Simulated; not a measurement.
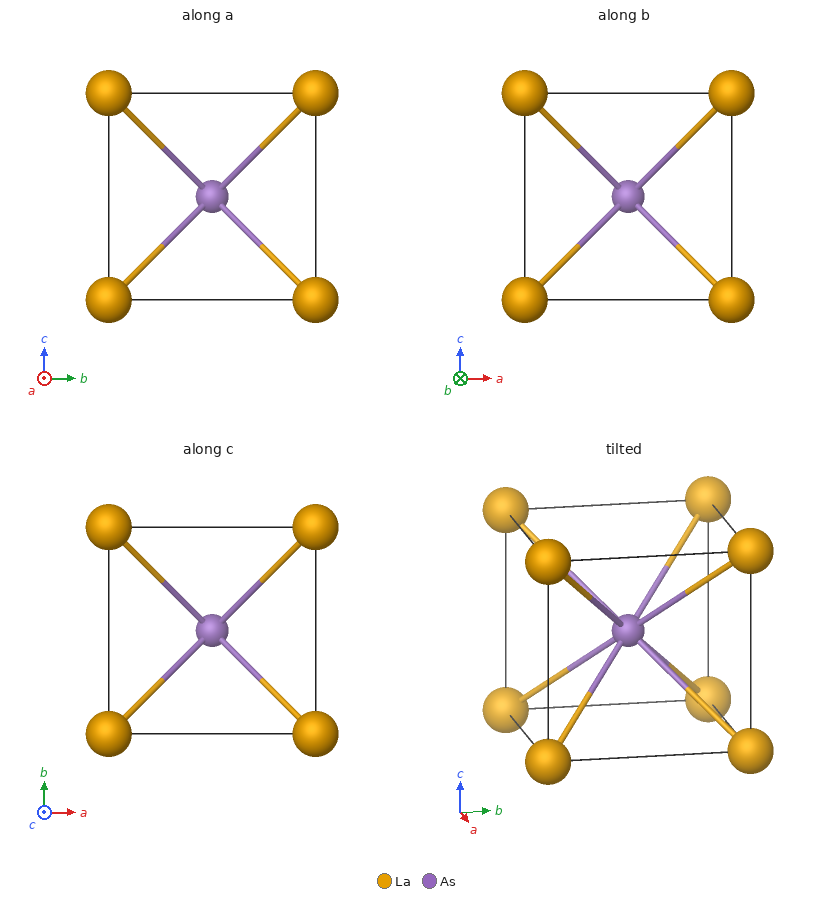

Crystal structure, ball-and-stick style, seen along the a axis, along the b axis, along the c axis and slightly off an axis. The conventional unit cell is outlined; an atom on or near a face, edge or corner is repeated at each equivalent position.

Lattice parameters: a = 3.7441 Å, b = 3.7441 Å, c = 3.7441 Å, α = 90.000°, β = 90.000°, γ = 90.000°.

**Reconstruct the structure as a CIF with its space group and independent sites.**

```cif
data_structure
_symmetry_space_group_name_H-M 'P m -3 m'
_symmetry_Int_Tables_number 221
_cell_length_a 3.7441
_cell_length_b 3.7441
_cell_length_c 3.7441
_cell_angle_alpha 90.000
_cell_angle_beta 90.000
_cell_angle_gamma 90.000
_cell_volume 52.48
loop_
_atom_site_label
_atom_site_type_symbol
_atom_site_symmetry_multiplicity
_atom_site_Wyckoff_symbol
_atom_site_fract_x
_atom_site_fract_y
_atom_site_fract_z
_atom_site_occupancy
La1 La 1 a 0.0000 0.0000 0.0000 1
As1 As 1 b 0.5000 0.5000 0.5000 1
```

The structure comes from a structure type filled with these elements by a generator (whether the compound takes this form wasn't checked). Earlier steps of the study may have refined or changed the cell and positions. It was run through an electronic-structure code as a DFT input.

Timing: the HSE06 single point behind this (2 atoms in its input) took 16 s on 4 threads of Arm Neoverse N1, with a peak memory of 0.85 GiB. Launch command: `dft run input.yaml --threads 4 --pin off --max-ram 3686MiB --backend cpu --events-out ev --progress --plain --runs-dir out`. The host was shared, and the program was a development build.
